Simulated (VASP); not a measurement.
Geometry relaxation of Si

System: Si (I4₁/amd, 2 atoms in the cell).
Method: Kohn-Sham DFT of a periodic cell, PBEsol, VASP PAW PBE potentials, recommended, no spin polarisation (VASP 6.6.1).

It belongs to a series of runs on one base structure; here: strained cell.

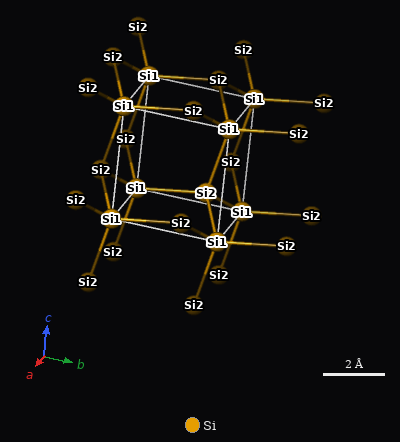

*The starting structure (ball-and-stick view of the reduced cell, seen slightly off an axis; neighbours outside the cell are drawn fainter; atoms are numbered from 1 in the order of the input).*

Near neighbours in the crystal (not all of them lie inside the picture): Si has 4 Si at 2.36 Å.

## INCAR
```
  PREC = Accurate
  ENCUT = 520
  EDIFF = 1E-6
  ISMEAR = 0
  SIGMA = 0.02
  LREAL = False
  LASPH = True
  NELM = 100
  ALGO = Normal
  ISIF = 2
  LWAVE = False
  LCHARG = False
  GGA = PS
  IBRION = 2
  NSW = 60
  EDIFFG = -0.002
```

## KPOINTS
```
regular mesh
0
Gamma
  10 10 10
```

## POSCAR
```
Si
1.0
    0.0000000000      2.7276977521      2.7081195127
    2.7276977521      0.0000000000      2.7081195127
    2.7276977521      2.7276977521      0.0000000000
Si
2
Direct
    0.0000000000      0.0000000000      0.0000000000
    0.2500000000      0.2500000000      0.2500000000
```

Launch command:
```bash
cat potpaw_PBE.64/Si/POTCAR > POTCAR
mpirun -np 1 vasp_std > vasp.out
```

## OSZICAR
```
N       E                     dE             d eps       ncg     rms          rms(c)
DAV:   1     0.632692706549E+01    0.63269E+01   -0.32739E+03  1632   0.771E+02
DAV:   2    -0.114365122523E+02   -0.17763E+02   -0.17014E+02  2440   0.817E+01
DAV:   3    -0.117102157557E+02   -0.27370E+00   -0.27370E+00  2096   0.122E+01
DAV:   4    -0.117115550457E+02   -0.13393E-02   -0.13393E-02  2592   0.936E-01
DAV:   5    -0.117115569888E+02   -0.19432E-05   -0.19432E-05  2232   0.264E-02    0.493E+00
DAV:   6    -0.115604913546E+02    0.15107E+00   -0.95353E-02  1920   0.157E+00    0.295E+00
DAV:   7    -0.114915295065E+02    0.68962E-01   -0.16760E-01  1952   0.216E+00    0.184E-01
DAV:   8    -0.114919854390E+02   -0.45593E-03   -0.43398E-03  1832   0.503E-01    0.713E-02
DAV:   9    -0.114920389112E+02   -0.53472E-04   -0.86317E-05  2672   0.773E-02    0.520E-02
DAV:  10    -0.114920494417E+02   -0.10530E-04   -0.11278E-05  1960   0.246E-02    0.108E-02
DAV:  11    -0.114920491401E+02    0.30168E-06   -0.21336E-07  1560   0.327E-03
   1 F= -.11492049E+02 E0= -.11492049E+02  d E =-.114920E+02
```

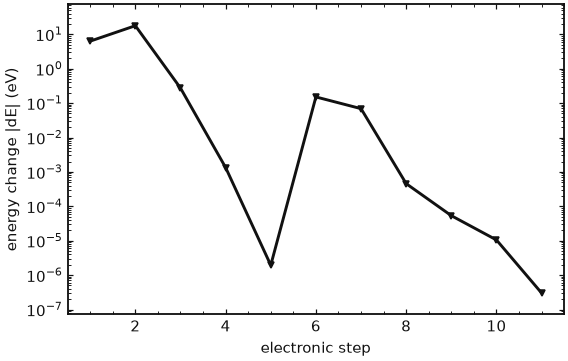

*Convergence of the self-consistent field: energy change |dE| against the electronic step.*

It takes 11 electronic steps. The density is held fixed in the first few steps, and dE rises again when its update begins.

## Parts of OUTCAR
```
PREC = Accurate
   ENCUT = 520
   EDIFF = 1E-6
   ISMEAR = 0
   LREAL = False
   LASPH = True
   NELM = 100
   ISIF = 2
   GGA = PS
   IBRION = 2
   NSW = 60
   EDIFFG = -0.002

 ion  position               nearest neighbor table
   1  0.000  0.000  0.000-   2 2.36   2 2.36   2 2.36   2 2.36
   2  0.250  0.250  0.250-   1 2.36   1 2.36   1 2.36   1 2.36

  LATTYP: Found a body centered tetragonal cell.
 ALAT       =     3.8575471551
 C/A-ratio  =     1.4040629467

  Lattice vectors:

 A1 = (   0.0000000000,  -2.7276977521,  -2.7081195127)
 A2 = (   0.0000000000,   2.7276977521,  -2.7081195127)
 A3 = (   2.7276977521,   0.0000000000,   2.7081195127)

Analysis of symmetry for initial positions (statically):
=====================================================================
 Subroutine PRICEL returns:
 Original cell was already a primitive cell.

 Routine SETGRP: Setting up the symmetry group for a
 body centered tetragonal supercell.

 Subroutine GETGRP returns: Found 16 space group operations
 (whereof  8 operations were pure point group operations)
 out of a pool of 16 trial point group operations.

The static configuration has the point symmetry D_2d.
 The point group associated with its full space group is D_4h.

Analysis of symmetry for dynamics (positions and initial velocities):
=====================================================================
 Subroutine PRICEL returns:
 Original cell was already a primitive cell.

 Routine SETGRP: Setting up the symmetry group for a
 body centered tetragonal supercell.

 Subroutine GETGRP returns: Found 16 space group operations
 (whereof  8 operations were pure point group operations)
 out of a pool of 16 trial point group operations.

The dynamic configuration has the point symmetry D_2d.
 The point group associated with its full space group is D_4h.

 Subroutine INISYM returns: Found 16 space group operations
 (whereof  8 operations are pure point group operations),
 and found     1 'primitive' translations

----------------------------------------------------------------------------------------

                                     Primitive cell

  volume of cell :      40.2986

  direct lattice vectors                    reciprocal lattice vectors
     0.000000000  2.727697752  2.708119513    -0.183304767  0.183304767  0.184629961
     2.727697752  0.000000000  2.708119513     0.183304767 -0.183304767  0.184629961
     2.727697752  2.727697752  0.000000000     0.183304767  0.183304767 -0.184629961

  length of vectors
     3.843728180  3.843728180  3.857547155     0.318260110  0.318260110  0.318260110

  position of ions in fractional coordinates (direct lattice)
     0.000000000  0.000000000  0.000000000
     0.250000000  0.250000000  0.250000000

  ion indices of the primitive-cell ions
   primitive index   ion index
                 1           1
                 2           2

----------------------------------------------------------------------------------------

 KPOINTS: regular mesh

Automatic generation of k-mesh.
 Grid dimensions read from file:
 generate k-points for:   10   10   10

 Generating k-lattice:

  Cartesian coordinates                     Fractional coordinates (reciprocal lattice)
    -0.018330477  0.018330477  0.018462996     0.100000000  0.000000000  0.000000000
     0.018330477 -0.018330477  0.018462996     0.000000000  0.100000000  0.000000000
     0.018330477  0.018330477 -0.018462996     0.000000000  0.000000000  0.100000000

  Length of vectors
     0.031826011  0.031826011  0.031826011

  Shift w.r.t. Gamma in fractional coordinates (k-lattice)
     0.000000000  0.000000000  0.000000000

 Subroutine IBZKPT returns following result:
 ===========================================

 Found    102 irreducible k-points:

 Following reciprocal coordinates:
            Coordinates               Weight
  0.000000  0.000000  0.000000      1.000000
  0.100000 -0.000000  0.000000      8.000000
  0.200000 -0.000000  0.000000      8.000000
  0.300000  0.000000  0.000000      8.000000
  0.400000  0.000000  0.000000      8.000000
  0.500000  0.000000  0.000000      4.000000
  0.100000  0.100000  0.000000      2.000000
  0.200000  0.100000  0.000000      8.000000
  0.300000  0.100000  0.000000      8.000000
  0.400000  0.100000  0.000000      8.000000
  0.500000  0.100000  0.000000      8.000000
 -0.400000  0.100000  0.000000      8.000000
 -0.300000  0.100000  0.000000      8.000000
 -0.200000  0.100000  0.000000      8.000000
 -0.100000  0.100000  0.000000      4.000000
  0.200000  0.200000  0.000000      2.000000
  0.300000  0.200000  0.000000      8.000000
  0.400000  0.200000  0.000000      8.000000
  0.500000  0.200000  0.000000      8.000000
 -0.400000  0.200000  0.000000      8.000000
 -0.300000  0.200000  0.000000      8.000000
 -0.200000  0.200000  0.000000      4.000000
  0.300000  0.300000  0.000000      2.000000
  0.400000  0.300000  0.000000      8.000000
 [... further k-points ...]
   k-points           NKPTS =    102   k-points in BZ     NKDIM =    102   number of bands    NBANDS=      8
   number of dos      NEDOS =    301   number of ions     NIONS =      2
   total plane-waves  NPLWV =  27000
   dimension x,y,z NGX =    30 NGY =   30 NGZ =   30
   dimension x,y,z NGXF=    60 NGYF=   60 NGZF=   60
   ions per type =               2
   NGX,Y,Z   is equivalent  to a cutoff of  12.98, 12.98, 12.93 a.u.
   NGXF,Y,Z  is equivalent  to a cutoff of  25.95, 25.95, 25.86 a.u.
 SYSTEM =  unknown system
   PREC   = accura    normal or accurate (medium, high low for compatibility)
   ISTART =      0    job   : 0-new  1-cont  2-samecut
   ICHARG =      2    charge: 1-file 2-atom 10-const
   ISPIN  =      1    spin polarized calculation?
   LNONCOLLINEAR =      F non collinear calculations
   LSORBIT =      F    spin-orbit coupling
   LASPH  =      T    aspherical Exc in radial PAW
   ENCUT  =  520.0 eV  38.22 Ry    6.18 a.u.   7.15  7.15  7.17*2*pi/ulx,y,z
   NELM   =    100;   NELMIN=  2; NELMDL= -5     # of ELM steps
   EDIFF  = 0.1E-05   stopping-criterion for ELM
   LREAL  =      F    real-space projection
   EDIFFG = -.2E-02   stopping-criterion for IOM
   NSW    =     60    number of steps for IOM
   IBRION =      2    ionic relax: 0-MD 1-quasi-New 2-CG
   NFREE  =      1    steps in history (QN), initial steepest desc. (CG)
   ISIF   =      2    stress and relaxation
   ISYM   =      2    0-nonsym 1-usesym 2-fastsym
   POTIM  = 0.5000    time-step for ionic-motion
   TEBEG  =    0.0;   TEEND  =   0.0 temperature during run
   PSTRESS=    0.0 pullay stress
   NELECT =       8.0000    total number of electrons
   NUPDOWN=      -1.0000    fix difference up-down
   EMIN   =  10.00;   EMAX   =-10.00  energy-range for DOS
   EFERMI =   0.00;   METHOD = LEGACY
   ISMEAR =     0;   SIGMA  =   0.02  broadening in eV -4-tet -1-fermi 0-gaus
   EFERMI_NEDOS =   21; number of points for ismear=-14 and -15
   IALGO  =     38    algorithm
   IMIX   =      4    mixing-type and parameters
     AMIX     =   0.40;   BMIX     =  1.00
     AMIX_MAG =   1.60;   BMIX_MAG =  1.00
  volume/ion in A,a.u.               =      20.15       135.97
  Fermi-wavevector in a.u.,A,eV,Ry     =   0.955010  1.804708 12.409121  0.912045
  Thomas-Fermi vector in A             =   2.083809
   LORBIT       =      0    0 simple, 1 ext, 2 COOP (PROOUT), +10 PAW based schemes
   GGA     = PS    functional components
   LHFCALC =     F    Hartree Fock is set to
   AEXX    =    0.0000 exact exchange contribution
   IVDW    =     0    specifies the selected vdW correction
   LEPSILON=     F    determine dielectric tensor
   LRPA    =     F    only Hartree local field effects (RPA)
 conjugate gradient relaxation of ions
 non-spin polarized calculation
 Gauss-broadening in eV      SIGMA  =   0.02
  energy-cutoff  :      520.00
  volume of cell :       40.30
 maximum number of plane-waves:      1106
 NGX is ok and might be reduce to    30
   NGX = 15   NGY = 15   NGZ = 15

 number of electron       8.0000001 magnetization

 Free energy of the ion-electron system (eV)
  ---------------------------------------------------
  ext. energy  EPLUGINS =         0.00000000
  ---------------------------------------------------
  free energy    TOTEN  =       -11.49204914 eV

  energy without entropy =      -11.49204914  energy(sigma->0) =      -11.49204914

 E-fermi :   5.8837     XC(G=0):  -9.5291     alpha+bet :-11.9034

 val. band max:        5.7588007815   @ k =   0.0000   0.0000   0.0000
 cond. band min:       6.1600251994   @ k =   0.4000   0.4000   0.0000
 fundamental gap:      0.4012244179
 Fermi energy:         5.8836742743

 k-point     1 :       0.0000    0.0000    0.0000
  band No.  band energies     occupation
      1      -6.2208      2.00000
      2       5.7088      2.00000
      3       5.7088      2.00000
      4       5.7588      2.00000
      5       8.2234      0.00000
      6       8.2490      0.00000
      7       8.2490      0.00000
      8       8.9760      0.00000

 k-point     2 :       0.1000   -0.0000    0.0000
  band No.  band energies     occupation
      1      -6.0901      2.00000
      2       4.5692      2.00000
      3       5.5069      2.00000
      4       5.5447      2.00000
      5       8.2294      0.00000
      6       8.5271      0.00000
      7       8.5410      0.00000
      8       9.9150      0.00000

 k-point     3 :       0.2000   -0.0000    0.0000
  band No.  band energies     occupation
      1      -5.7042      2.00000
      2       2.7034      2.00000
      3       5.1206      2.00000
      4       5.1678      2.00000
      5       7.8591      0.00000
      6       9.0379      0.00000
      7       9.0416      0.00000
      8      11.6667      0.00000

 k-point     4 :       0.3000    0.0000    0.0000
  band No.  band energies     occupation
      1      -5.0892      2.00000
      2       0.9174      2.00000
      3       4.7813      2.00000
      4       4.8388      2.00000
      5       7.4910      0.00000
      6       9.1841      0.00000
      7       9.2220      0.00000
      8      13.2058      0.00000

 k-point     5 :       0.4000    0.0000    0.0000
  band No.  band energies     occupation
      1      -4.3412      2.00000
      2      -0.5592      2.00000
      3       4.5662      2.00000
      4       4.6313      2.00000
      5       7.2492      0.00000
      6       9.0525      0.00000
      7       9.1074      0.00000
      8      13.3514      0.00000

 [... the levels of 18 k-points are left out ...]

 k-point    24 :       0.4000    0.3000    0.0000
  band No.  band energies     occupation
      1      -4.0462      2.00000
      2       0.3332      2.00000
      3       2.8355      2.00000
      4       3.2518      2.00000
      5       6.6381      0.00000
      6       7.8404      0.00000
      7      12.6158      0.00000
      8      12.7214      0.00000

 [... further k-points ...]

------------------------ aborting loop because EDIFF is reached ----------------------------------------

  FORCE on cell =-STRESS in cart. coord.  units (eV):
  Direction    XX          YY          ZZ          XY          YZ          ZX
  --------------------------------------------------------------------------------------
  -------------------------------------------------------------------------------------
  Total       -0.1411912     -0.1411912      0.0272811      0.0000000     -0.0000000      0.0000000
  in kB       -5.6134230     -5.6134230      1.0846311      0.0000000     -0.0000000      0.0000000
  external PRESSURE =      -3.3807383 kB  Pullay stress =       0.0000000 kB

 VOLUME and BASIS-vectors are now :
 -----------------------------------------------------------------------------
  energy-cutoff  :      520.00
  volume of cell :       40.30
      direct lattice vectors                 reciprocal lattice vectors
     0.000000000  2.727697752  2.708119513    -0.183304767  0.183304767  0.184629961
     2.727697752  0.000000000  2.708119513     0.183304767 -0.183304767  0.184629961
     2.727697752  2.727697752  0.000000000     0.183304767  0.183304767 -0.184629961

 POSITION                                       TOTAL-FORCE (eV/Angst)
 -----------------------------------------------------------------------------------
      0.00000      0.00000      0.00000         0.000000      0.000000      0.000000
      1.36385      1.36385      1.35406        -0.000000     -0.000000      0.000000
 -----------------------------------------------------------------------------------
    total drift:                               -0.000000     -0.000000     -0.000000

  FREE ENERGIE OF THE ION-ELECTRON SYSTEM (eV)
  ---------------------------------------------------
  free  energy   TOTEN  =       -11.4920491401 eV

  energy  without entropy=      -11.4920491401  energy(sigma->0) =      -11.49204914

 reached required accuracy - stopping structural energy minimisation
```

## CONTCAR
```
Si
   1.00000000000000
     0.0000000000000000    2.7276977521000001    2.7081195127000002
     2.7276977521000001    0.0000000000000000    2.7081195127000002
     2.7276977521000001    2.7276977521000001    0.0000000000000000
  Si
     2
Direct
     0.0000000000000000    0.0000000000000000    0.0000000000000000
     0.2500000000000000    0.2500000000000000    0.2500000000000000

  0.00000000E+00  0.00000000E+00  0.00000000E+00
  0.00000000E+00  0.00000000E+00  0.00000000E+00
```

## Results in brief

```csv
quantity,value
outcome,converged
space group (tolerance 0.01 Å),I4₁/amd (141)
electrons treated,8
free energy,−11.4920 eV
Fermi energy,5.884 eV
gap on the k-point mesh,0.40 eV
pressure,−0.34 GPa
final volume,40.30 Å³
largest force (length of the vector),under 0.001 eV/Å
hardware,"1 thread of Intel Xeon (Sapphire Rapids), 256 GiB of memory available, shared host"
wall time,28 s
peak memory,0.17 GiB
```
